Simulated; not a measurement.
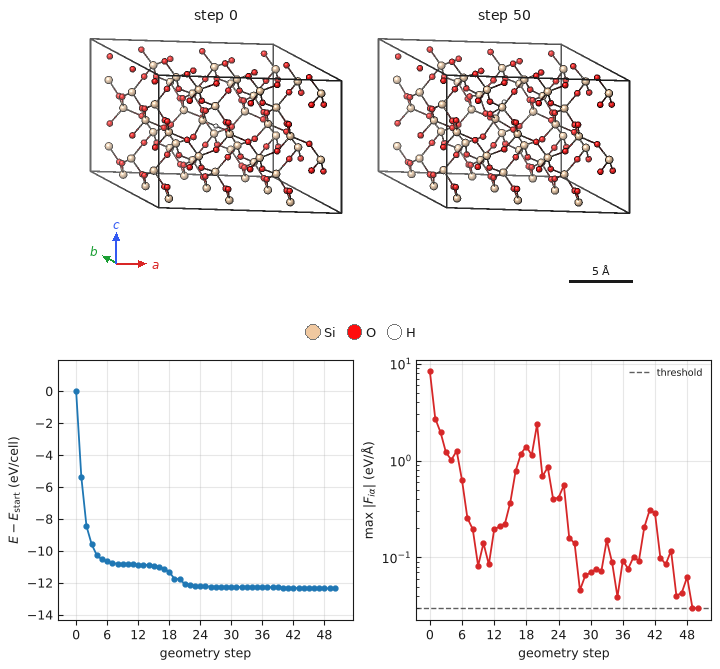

First and last geometry of a relaxation of a defect cell of composition Si$_{54}$O$_{108}$H (cell charge −1), with the history of the run. A ball-and-stick model of the cell of the calculation (origin shifted), seen slightly off an axis.

Computed with an electronic-structure code, DFT, PBEsol, PAW, plane waves. Settings: plane-wave cutoff 420 eV; k-point mesh 1 × 1 × 1; mesh shifted by (0.25, 0.25, 0.25); no spin polarisation; atoms relaxed in a fixed cell; force threshold 0.03 eV/Å; at most 80 steps.

What do the curves and the structures tell?

It converged. After 50 geometry steps the energy has fallen by 12.350 eV per cell of the calculation. Largest force component: 8.3 eV/Å at the start, 0.03 eV/Å at the end. The largest move is that of the H atom, 1.94 Å roughly along [0 1 3]. By element the largest moves are H 1.94 Å, O 0.55 Å, Si 0.43 Å. The cell doesn't change. Some distances before and after: H–O 1.069 → 2.335 Å, O–Si 2.245 → 1.683 Å, H–Si 1.177 → 1.520 Å, O–Si 1.527 → 1.753 Å. New near contacts form, among them: O–Si (2.25 → 1.68 Å). Near contacts open, among them: H–O (1.07 → 2.34 Å). Bond angles that change, for instance: O–Si–H 95.7° → 172.6°, O–Si–O 119.1° → 89.3°, Si–O–Si 155.8° → 128.2°. The run took 2.4 min on 1 × NVIDIA GB300 Max-Q with 8 threads of Arm Neoverse-V2, peak memory 2.4 GiB.

Limits of the set-up: the cell is charged, on a uniform background, and energies carry no finite-size correction.
